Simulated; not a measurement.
# Geometry relaxation, with input and output: SnSeS

The run: geometry relaxation of SnSeS (P4/mmm, 3 atoms in the cell). Method and program: DFT PBE, scalar-relativistic, plane waves, PAW, no spin polarisation.

The structure was made by a generator, so it may or may not be a known phase.

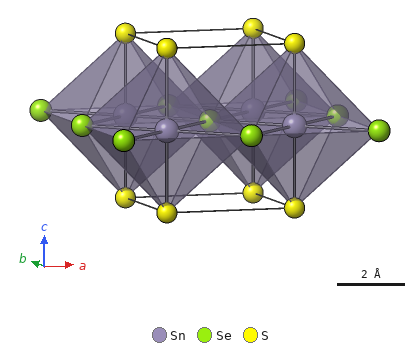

**Figure 1.** The structure as given in the input (polyhedral view of the cell of the calculation, seen slightly off an axis; polyhedra are completed across the faces of the cell).

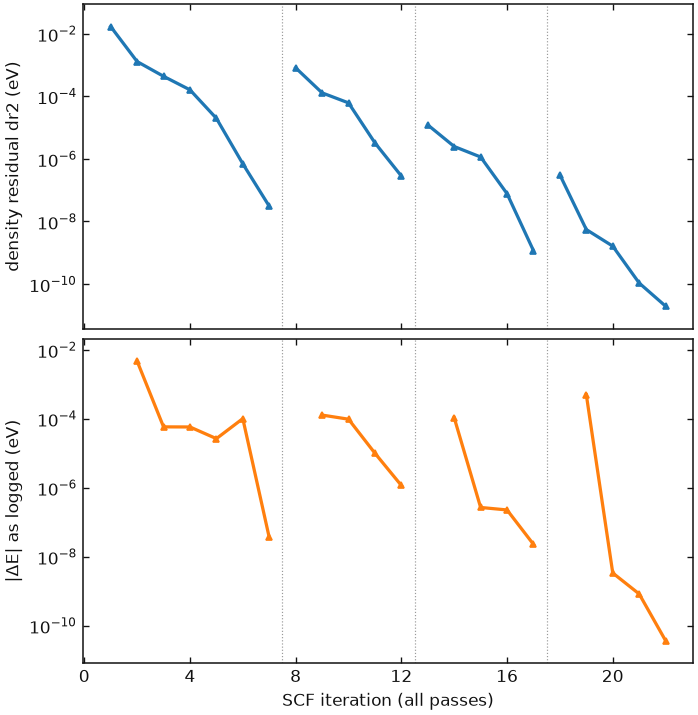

**Figure 2.** Convergence of the self-consistent field: density residual dr2 and size of the energy change against the SCF iteration. The dotted lines part the SCF passes of the relaxation: geometry steps, rejected trials and re-solves on a re-selected basis. The passes take 7, 5, 5 and 5 iterations.

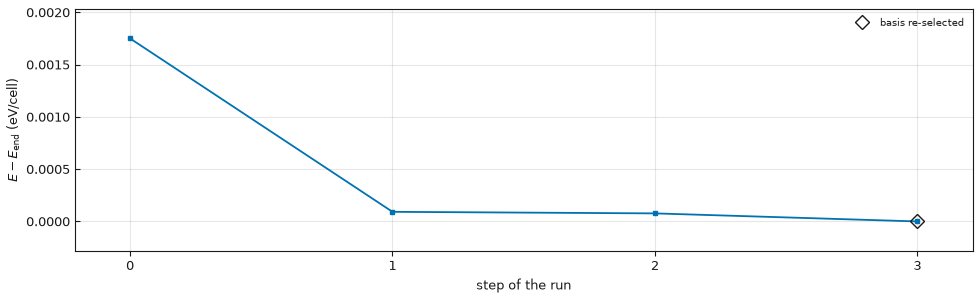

**Figure 3.** Progress of the relaxation, step by step (the first geometry is step 0 here and step 1 in the log).

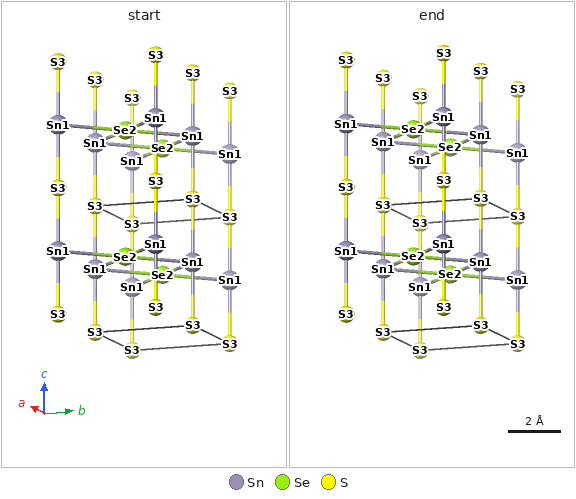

**Figure 4.** Before (left) and after (right) the relaxation, at one scale (ball-and-stick view of the cell of the calculation, repeated 2 × 1 × 2, seen at an oblique angle). The energy falls by 1.7 meV per cell of the calculation in 2 geometry steps. All forces vanish by symmetry, so only the cell relaxes. The pressure goes from 0.29 to 0.00 GPa. No atom moves by more than 0.005 Å relative to the cell. The volume changes by +0.4 %, with a = b 4.030 → 4.025 Å (−0.1 %), c 4.971 → 5.002 Å (+0.6 %). Among the contacts that change: Sn1–S3 2.486 → 2.501 Å. The space group stays P4/mmm (No. 123). A last SCF at the same geometry on a re-selected plane-wave basis shifts the energy by −0.1 meV per cell of the calculation. (Atoms are counted from 1 in the order of the input.)

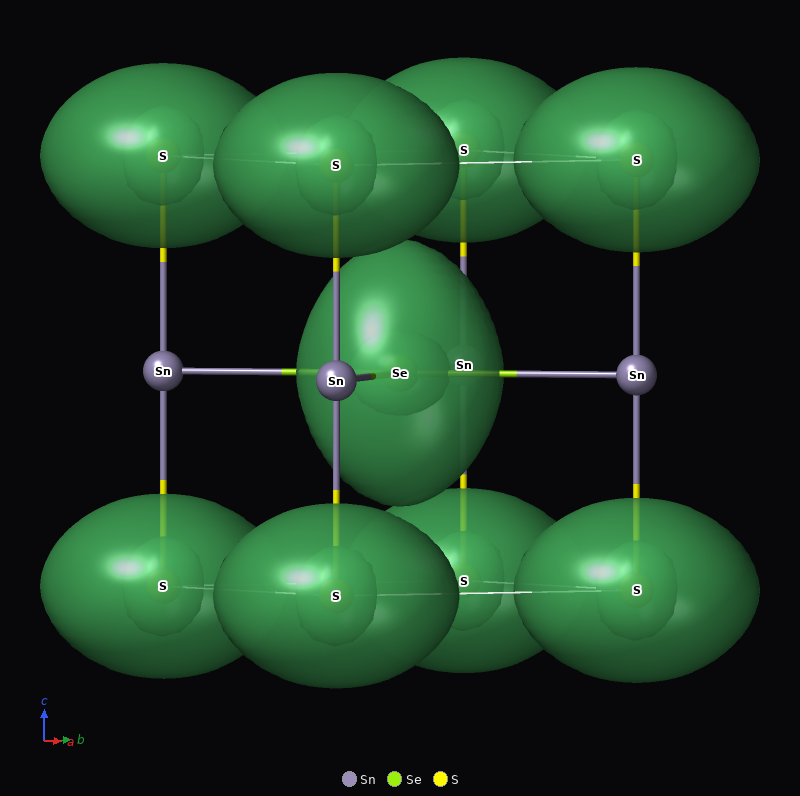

**Figure 5.** Isosurface of the electron localisation function at 0.65 (green), seen at an oblique angle. Only the valence region is drawn (cores and ρ < 0.01 e/Å³ removed). Sticks mark near contacts. The outline is the cell set on symmetry axes. Profiles from the grid: Sn–S (2.50 Å): the ELF is about 0.45 at the midpoint; a polar contact without a shared pair, in a metal. Sn–Se (2.85 Å): the ELF is about 0.50 at the midpoint; no shared pair; the contact is polar. The fields are those of the smooth PAW valence density.

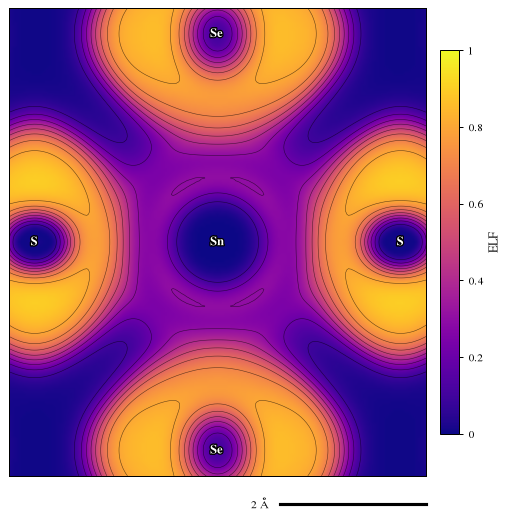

**Figure 6.** Electron localisation function on the (110) plane of the conventional cell. The section cuts through Sn, Se and S sites. Sn–S (2.50 Å): the ELF is about 0.45 at the midpoint (a polar contact without a shared pair, in a metal). Sn–Se (2.85 Å): the ELF is about 0.50 at the midpoint (a polar contact without a shared pair, in a metal).

The input and output of the run follow.

## The input
```yaml
crystal:
  lattice:
    - [4.0299850423, 0.0, 0.0]
    - [0.0, 4.0299850423, 0.0]
    - [0.0, 0.0, 4.9712953409]
  atoms:
    - { symbol: Sn, position: [0.0, 0.0, 0.5] }
    - { symbol: Se, position: [0.5, 0.5, 0.5] }
    - { symbol: S, position: [0.0, 0.0, 0.0] }
basis:
  ecutwfc: 420
kpoints:
  mp_grid: { grid: [12, 12, 10] }
hamiltonian:
  xc: pbe
scf:
  occupations: { method: gaussian, width: 0.1 }
output:
  forces: true
  stress: true
  eigenvalues: true
  write_density: true
  write_potential: true
  elf: true
  volumetric_format: npy
relax:
  adjacent_minimum: "off"
  f_tol: 0.01
  max_steps: 80
  cell: { stress_tol: 0.05 }
```

Launched with:
```bash
dft run input.yaml --threads 1 --pin off --max-ram 2560MiB --backend cpu --events-out ev --progress --plain --runs-dir out
```

## The program's output
```
Engine: dft, x86_64-unknown-linux-gnu
Pseudopotentials: kind: paw
Pseudopotential: Sn, paw, valence charge 14, recommended cutoff 420 eV (normal), Sn.paw
Pseudopotential: Se, paw, valence charge 16, recommended cutoff 420 eV (normal), Se.paw
Pseudopotential: S, paw, valence charge 6, recommended cutoff 420 eV (normal), S.paw
Functional definition: PBE
  parameter kappa = 0.804
  parameter beta = 0.06672455060314922
  exchange = pbe_x(kappa = kappa, mu = beta*pi^2/3)
  correlation = pbe_c(beta = beta)
Crystal: 3 atoms, lattice volume = 80.738 Å³
Basis set: ecut = 420 eV, 1577 PW (Γ), exchange–correlation on 54×54×72 points (8 copies of the dense FFT grid, shifted against one another)
Bands: 22, of which v1, the nominal top of the filled ones, is band 18 counted from 1 (17 counted from 0)
Symmetry: 16 space group operations
Space group: P4/mmm (ITA 123), of the structure as read, at distance tolerance 4.3e-5 Å
k-points: 168 of 1440
Non-local potential: Sn, projectors of the file, l = 0: 2, l = 1: 2, l = 2: 2, l = 3: 2
Non-local potential: Se, projectors of the file, l = 0: 2, l = 1: 2, l = 2: 3, l = 3: 1
Non-local potential: S, projectors of the file, l = 0: 2, l = 1: 2, l = 2: 2
PAW form: soft (Blöchl's): semilocal exchange-correlation on the pseudo side does not see the compensation charge
PAW one-centre angular grid: Sn, 590 points (default); XC on 64 Gauss nodes
PAW one-centre angular grid: Se, 590 points (default); XC on 64 Gauss nodes
PAW one-centre angular grid: S, 110 points (default); XC on 64 Gauss nodes
Initial density: superposition of atomic densities (neutral atoms: chi_scale 0, normalization atom), corrected by the library's trained network
Initial wavefunctions: pseudopotential atomic-orbital guess
Functional: x = pbe(κ = 0.804, μ = 0.2195149727645171), c = pbe(β = 0.06672455060314922)
SCF iter   1: F=—  HF=-12394.945887 eV  |F-HF|=—  |Δ(HF+E_count)|=         —  Δρ=3.26e-3  dr2=1.69e-2  ethr=1.77e-3  ⟨swp⟩=6.0  Hψ=17935  notcnv=0
preconditioner: auto → LDOS  [metal: Δε(μ)=0.008 eV  Ē_g=15.288 eV  σ=0.100 eV  W_gap=0.05  n_scr=18 (ndim 8)  ℏωp=21.1 eV  f_vac=0.052  D(μ)=3.56/eV (n_scr^D=28)  β→1.0]
SCF iter   2: F=—  HF=-12394.941173 eV  |F-HF|=—  |Δ(HF+E_count)|=   4.71e-3  Δρ=1.25e-3  dr2=1.29e-3  ethr=4.70e-5  ⟨swp⟩=2.0  Hψ=6350  notcnv=0
SCF iter   3: F=—  HF=-12394.941115 eV  |F-HF|=—  |Δ(HF+E_count)|=   5.82e-5  Δρ=4.61e-4  dr2=4.36e-4  ethr=3.59e-6  ⟨swp⟩=2.0  Hψ=5751  notcnv=0
SCF iter   4: F=—  HF=-12394.941057 eV  |F-HF|=—  |Δ(HF+E_count)|=   5.78e-5  Δρ=2.63e-4  dr2=1.61e-4  ethr=1.21e-6  ⟨swp⟩=2.0  Hψ=4549  notcnv=0
SCF iter   5: F=—  HF=-12394.941030 eV  |F-HF|=—  |Δ(HF+E_count)|=   2.65e-5  Δρ=1.17e-4  dr2=1.98e-5  ethr=4.47e-7  ⟨swp⟩=2.1  Hψ=4728  notcnv=0
SCF iter   6: F=—  HF=-12394.941131 eV  |F-HF|=—  |Δ(HF+E_count)|=   1.01e-4  Δρ=1.93e-5  dr2=6.98e-7  ethr=5.49e-8  ⟨swp⟩=2.0  Hψ=5783  notcnv=0
SCF iter   7: F=-12394.941131 eV  HF=-12394.941131 eV  |F-HF|=1.79e-8  |Δ(HF+E_count)|=   3.59e-8  Δρ=5.07e-6  dr2=3.08e-8  ethr=2.78e-10  ⟨swp⟩=10.9  Hψ=27989  notcnv=0
SCF 1 converged in 7 iterations: F = -12394.941131 eV  dr2 = 3.08e-8
  greatest PAW one-centre occupation: 1.000 electrons in one spin orbital (limit 2), on the Se atom at site 1 (counted from 0), in its partial waves of l = 2
relax step   1: F+E_penalty+E_count = -12394.94113077 eV  Δ(F+E_penalty+E_count) = +0.000e0 eV  max|allowed force component| = 4.462e-30 eV/Å  Δτ_max = 0.0000 Å  P = +0.290 GPa  Ω = 80.738 Å³  (7 SCF iters, dr2 threshold 1.00e-7 eV, accepted)
Crystal: 3 atoms, lattice volume = 81.017 Å³
Basis set: ecut = 420 eV, 1593 PW (Γ), exchange–correlation on 54×54×72 points (8 copies of the dense FFT grid, shifted against one another)
Initial density: handed on by an earlier stage of this run
Initial wavefunctions: those handed on with the density
iter 1 solved again at ethr=2.08e-6 eV; its pass at ethr=3.10e-3 eV (dr2=7.49e-4 eV) is discarded
SCF iter   1: F=—  HF=-12394.942832 eV  |F-HF|=—  |Δ(HF+E_count)|=         —  Δρ=6.32e-4  dr2=8.13e-4  ethr=2.08e-6  ⟨swp⟩=2.2  Hψ=20045  notcnv=0
preconditioner: auto → LDOS  [metal: Δε(μ)=0.003 eV  Ē_g=8.947 eV  σ=0.100 eV  W_gap=0.02  n_scr=18 (ndim 8)  ℏωp=16.5 eV  f_vac=0.049  D(μ)=3.80/eV (n_scr^D=28)  β→1.0]
SCF iter   2: F=—  HF=-12394.942704 eV  |F-HF|=—  |Δ(HF+E_count)|=   1.28e-4  Δρ=2.99e-4  dr2=1.29e-4  ethr=2.08e-6  ⟨swp⟩=2.0  Hψ=4635  notcnv=0
SCF iter   3: F=—  HF=-12394.942801 eV  |F-HF|=—  |Δ(HF+E_count)|=   9.72e-5  Δρ=1.60e-4  dr2=6.17e-5  ethr=3.57e-7  ⟨swp⟩=1.6  Hψ=4165  notcnv=0
SCF iter   4: F=—  HF=-12394.942791 eV  |F-HF|=—  |Δ(HF+E_count)|=   1.00e-5  Δρ=4.88e-5  dr2=3.25e-6  ethr=1.71e-7  ⟨swp⟩=2.6  Hψ=5687  notcnv=0
SCF iter   5: F=-12394.942790 eV  HF=-12394.942790 eV  |F-HF|=1.76e-7  |Δ(HF+E_count)|=   1.16e-6  Δρ=1.65e-5  dr2=2.84e-7  ethr=8.33e-10  ⟨swp⟩=8.8  Hψ=28691  notcnv=0
SCF 2 converged in 5 iterations: F = -12394.942790 eV  dr2 = 2.84e-7
relax step   2: F+E_penalty+E_count = -12394.94278958 eV  Δ(F+E_penalty+E_count) = -1.659e-3 eV  max|allowed force component| = 3.829e-28 eV/Å  Δτ_max = 0.0000 Å  P = +0.023 GPa  Ω = 81.017 Å³  energy of the carried Pulay correction = -6.947e-5 eV  (5 SCF iters, dr2 threshold 3.00e-7 eV, accepted)
Crystal: 3 atoms, lattice volume = 81.030 Å³
iter 1 solved again at ethr=3.26e-8 eV; its pass at ethr=3.10e-3 eV (dr2=1.17e-5 eV) is discarded
SCF iter   1: F=—  HF=-12394.942698 eV  |F-HF|=—  |Δ(HF+E_count)|=         —  Δρ=7.32e-5  dr2=1.22e-5  ethr=3.26e-8  ⟨swp⟩=2.1  Hψ=19848  notcnv=0
preconditioner: auto → LDOS  [metal: Δε(μ)=0.002 eV  Ē_g=8.948 eV  σ=0.100 eV  W_gap=0.01  n_scr=18 (ndim 8)  ℏωp=16.5 eV  f_vac=0.050  D(μ)=3.78/eV (n_scr^D=28)  β→1.0]
SCF iter   2: F=—  HF=-12394.942805 eV  |F-HF|=—  |Δ(HF+E_count)|=   1.07e-4  Δρ=3.89e-5  dr2=2.49e-6  ethr=3.26e-8  ⟨swp⟩=2.5  Hψ=5346  notcnv=0
SCF iter   3: F=—  HF=-12394.942805 eV  |F-HF|=—  |Δ(HF+E_count)|=   2.67e-7  Δρ=2.38e-5  dr2=1.15e-6  ethr=6.93e-9  ⟨swp⟩=2.0  Hψ=4943  notcnv=0
SCF iter   4: F=—  HF=-12394.942805 eV  |F-HF|=—  |Δ(HF+E_count)|=   2.26e-7  Δρ=6.27e-6  dr2=7.74e-8  ethr=3.19e-9  ⟨swp⟩=2.0  Hψ=5180  notcnv=0
SCF iter   5: F=-12394.942805 eV  HF=-12394.942805 eV  |F-HF|=4.11e-10  |Δ(HF+E_count)|=   2.27e-8  Δρ=1.13e-6  dr2=1.17e-9  ethr=8.27e-11  ⟨swp⟩=8.6  Hψ=22433  notcnv=0
SCF 3 converged in 5 iterations: F = -12394.942805 eV  dr2 = 1.17e-9
relax step   3: F+E_penalty+E_count = -12394.94280494 eV  Δ(F+E_penalty+E_count) = -1.535e-5 eV  max|allowed force component| = 5.259e-31 eV/Å  Δτ_max = 0.0000 Å  P = +0.004 GPa  Ω = 81.030 Å³  energy of the carried Pulay correction = -7.408e-5 eV  (5 SCF iters, dr2 threshold 2.98e-8 eV, accepted)
Initial wavefunctions: pseudopotential atomic-orbital guess (no wavefunctions were taken with the density)
iter 1 solved again at ethr=2.88e-7 eV; its pass at ethr=3.10e-3 eV (dr2=1.04e-4 eV) is discarded
SCF iter   1: F=—  HF=-12394.942386 eV  |F-HF|=—  |Δ(HF+E_count)|=         —  Δρ=1.32e-4  dr2=3.07e-7  ethr=2.88e-7  ⟨swp⟩=3.3  Hψ=27086  notcnv=0
preconditioner: auto → LDOS  [metal: Δε(μ)=0.003 eV  Ē_g=8.948 eV  σ=0.100 eV  W_gap=0.02  n_scr=18 (ndim 8)  ℏωp=16.5 eV  f_vac=0.050  D(μ)=3.77/eV (n_scr^D=28)  β→1.0]
SCF iter   2: F=—  HF=-12394.942882 eV  |F-HF|=—  |Δ(HF+E_count)|=   4.96e-4  Δρ=2.72e-6  dr2=5.52e-9  ethr=8.52e-10  ⟨swp⟩=2.3  Hψ=6040  notcnv=0
SCF iter   3: F=—  HF=-12394.942882 eV  |F-HF|=—  |Δ(HF+E_count)|=   3.35e-9  Δρ=1.38e-6  dr2=1.63e-9  ethr=1.53e-11  ⟨swp⟩=2.0  Hψ=6771  notcnv=0
SCF iter   4: F=—  HF=-12394.942882 eV  |F-HF|=—  |Δ(HF+E_count)|=  8.26e-10  Δρ=3.33e-7  dr2=1.08e-10  ethr=4.51e-12  ⟨swp⟩=2.0  Hψ=6510  notcnv=0
SCF iter   5: F=-12394.942882 eV  HF=-12394.942882 eV  |F-HF|=7.28e-12  |Δ(HF+E_count)|=  3.64e-11  Δρ=1.10e-7  dr2=1.97e-11  ethr=1.00e-12  ⟨swp⟩=7.0  Hψ=17870  notcnv=0
SCF 4 converged in 5 iterations: F = -12394.942882 eV  dr2 = 1.97e-11
relax step   4: F+E_penalty+E_count = -12394.94288207 eV  Δ(F+E_penalty+E_count) = -7.714e-5 eV  max|allowed force component| = 2.794e-31 eV/Å  Δτ_max = 0.0000 Å  P = +0.003 GPa  Ω = 81.030 Å³  stress off target by 3.79e-3 GPa  SCF on the basis re-selected at this cell (its energy is not comparable with the rows above)  (5 SCF iters)
basis re-selected at this cell: Δ(F+E_penalty+E_count) = -7.714e-5 eV, ΔP = -0.000 GPa vs the last step (what re-selecting the basis moved, of the pressure what is left beyond the Pulay correction that the steps carried, after the strain that the cell walked since its last selection, with what the two solves' SCF thresholds leave and, on support functions, any second-order correction that the steps lacked; it is no measure of the basis error at this ecutwfc). This SCF's stress stands 3.79e-3 GPa from its target on what of the cell is left free (relax.cell.stress_tol is 5.00e-2 GPa) and its largest allowed force component is 2.79e-31 eV/Å (relax.f_tol is 1.00e-2 eV/Å): within both
SCF converged after 5 iterations
Free energy (F): -12394.942882 eV
Harris-Foulkes:  -12394.942882 eV  (|F-HF|=7.28e-12)
Internal energy: -12394.924008 eV  (E = F + TS)
E sigma→0 (E₀):  -12394.933445 eV
Entropy (-TS):   -0.018874 eV (-6.291 meV/atom)
Fermi energy:    6.097520 eV
--- Per-component energies (eV) ---
  E_band       = -549.466861
  E_kinetic    = 409.033802
  E_local      = -4150.737162  (includes V_loc(G=0)·N_el)
  E_nonlocal   = -598.347778
  E_hartree    = 2107.004638
  E_xc         = -581.276641
  E_vxc        = -278.332556  (∫ρ·V_xc dr)
  E_paw        = -6650.321701  (= ΣΔE_a)
  E_vpaw       = -145.092039  (= ΣTr[D̂ρ^β])
  E_aug_tail   = -0.000576  (compensation charges beyond the density's cutoff)
  E_ewald      = -2930.278590
  E_smearing   = -0.018874  (= −TS)
  E_closure    = 0.000000  (closes the sum)
  Σ components = -12394.942882   (vs F -12394.942882, Δ=0.00e0)
--- Forces (eV/Å), atoms counted from 1 ---
  atom   1  Sn     0.00000000     0.00000000     0.00000000
  atom   2  Se     0.00000000    -0.00000000     0.00000000
  atom   3  S      0.00000000     0.00000000     0.00000000
  max |Σ_I F_I| component: 3.45e-31 eV/Å
--- Stress (GPa, compression-positive) ---
        0.003273       0.000000       0.000000
        0.000000       0.003273       0.000000
        0.000000       0.000000       0.003790
  P = ⅓ Tr σ = 0.0034 GPa (0.034 kbar)
--- Band table (eV; the first three rows and the last of 168) ---
  k-point 0: bands = ["-41.2471", "-41.2441", "-41.1237", "-41.1237", "-41.0862", "-15.5247", "-15.4801", "-15.4716", "-15.3992", "-15.3992", "-7.4394", "-4.9846", "1.2672", "2.3293", "3.1527", "3.1527", "5.7476", "6.1469", "6.1469", "10.4969", "11.9936", "12.9184"]
  k-point 1: bands = ["-41.2471", "-41.2441", "-41.1237", "-41.1237", "-41.0862", "-15.5226", "-15.4801", "-15.4716", "-15.3993", "-15.3993", "-7.4107", "-5.0405", "0.9132", "2.8223", "3.1769", "3.1769", "5.7421", "6.1099", "6.1099", "10.5300", "12.1522", "12.7290"]
  k-point 2: bands = ["-41.2471", "-41.2441", "-41.1237", "-41.1237", "-41.0862", "-15.5173", "-15.4801", "-15.4716", "-15.3996", "-15.3996", "-7.3289", "-5.1940", "0.4379", "3.2433", "3.2433", "3.6362", "5.8123", "6.0095", "6.0095", "10.6230", "12.3990", "12.3990"]
  k-point 167: bands = ["-41.2472", "-41.2437", "-41.1238", "-41.1238", "-41.0861", "-15.5182", "-15.4788", "-15.4414", "-15.4065", "-15.4065", "-5.7934", "-5.3699", "-1.2059", "1.3595", "1.3595", "4.6001", "4.6001", "5.0277", "7.7359", "10.2739", "12.9323", "12.9323"]
--- Relaxed structure (3 steps of the walk, 3 accepted, 1 SCFs on fresh bases) ---
  F+E_penalty+E_count = -12394.94288207 eV   max|allowed force component| = 2.794e-31 eV/Å   (the final SCF, on the basis selected at the relaxed cell)
  cell:  # Å, volume = 81.0305 Å³
    - [4.024719803027299, -4.489435992426431e-35, 0.0]
    - [-2.2447179962132156e-34, 4.024719803027299, 0.0]
    - [0.0, 0.0, 5.0023833616817]
  atoms:
    - { symbol: Sn, position: [3.0918824729942218e-37, 5.63928249791399e-38, 0.5] }
    - { symbol: Se, position: [0.5, 0.5, 0.5] }
    - { symbol: S, position: [3.033545067843387e-37, -3.111328274711167e-38, 0.0] }
```

## Trajectory as extended XYZ (Å, eV, eV/Å), 4 frames, from step=1 to step=4
```
3
Lattice="4.0300 0.0000 0.0000 0.0000 4.0300 0.0000 0.0000 0.0000 4.9713" Properties=species:S:1:pos:R:3:forces:R:3 step=1 energy=-12394.94113 pressure_GPa=0.29
Sn    0.0000    0.0000    2.4856    0.0000   0.0000   0.0000
Se    2.0150    2.0150    2.4856    0.0000   0.0000   0.0000
S     0.0000    0.0000    0.0000    0.0000   0.0000   0.0000
3
Lattice="4.0257 0.0000 0.0000 0.0000 4.0257 0.0000 0.0000 0.0000 4.9992" Properties=species:S:1:pos:R:3:forces:R:3 step=2 energy=-12394.94279 pressure_GPa=0.02
Sn    0.0000    0.0000    2.4996    0.0000   0.0000   0.0000
Se    2.0128    2.0128    2.4996    0.0000   0.0000   0.0000
S     0.0000    0.0000    0.0000    0.0000   0.0000   0.0000
3
Lattice="4.0247 0.0000 0.0000 0.0000 4.0247 0.0000 0.0000 0.0000 5.0024" Properties=species:S:1:pos:R:3:forces:R:3 step=3 energy=-12394.94281 pressure_GPa=0.00
Sn    0.0000    0.0000    2.5012    0.0000   0.0000   0.0000
Se    2.0124    2.0124    2.5012    0.0000   0.0000   0.0000
S     0.0000    0.0000    0.0000    0.0000   0.0000   0.0000
3
Lattice="4.0247 0.0000 0.0000 0.0000 4.0247 0.0000 0.0000 0.0000 5.0024" Properties=species:S:1:pos:R:3:forces:R:3 step=4 energy=-12394.94288 pressure_GPa=0.00
Sn    0.0000    0.0000    2.5012    0.0000   0.0000   0.0000
Se    2.0124    2.0124    2.5012    0.0000   0.0000   0.0000
S     0.0000    0.0000    0.0000    0.0000   0.0000   0.0000
```

## Key numbers

```json
{"quantity": "outcome", "value": "converged"}
{"quantity": "space group (tolerance 0.01 Å)", "value": "P4/mmm (123)"}
{"quantity": "electrons treated", "value": "36"}
{"quantity": "free energy", "value": "−12394.9429 eV"}
{"quantity": "Fermi energy", "value": "6.098 eV"}
{"quantity": "gap on the k-point mesh", "value": "none (metallic)"}
{"quantity": "pressure", "value": "0.00 GPa"}
{"quantity": "final volume", "value": "81.03 Å³"}
{"quantity": "largest force (length of the vector) at the end", "value": "under 0.001 eV/Å"}
{"quantity": "final cell", "value": "a = 4.025 Å, b = 4.025 Å, c = 5.002 Å, α = 90.00°, β = 90.00°, γ = 90.00°"}
{"quantity": "hardware", "value": "1 thread of Intel Xeon (Granite Rapids), 128 GiB of memory available, shared host"}
{"quantity": "wall time", "value": "35 s"}
{"quantity": "peak memory", "value": "0.57 GiB"}
```
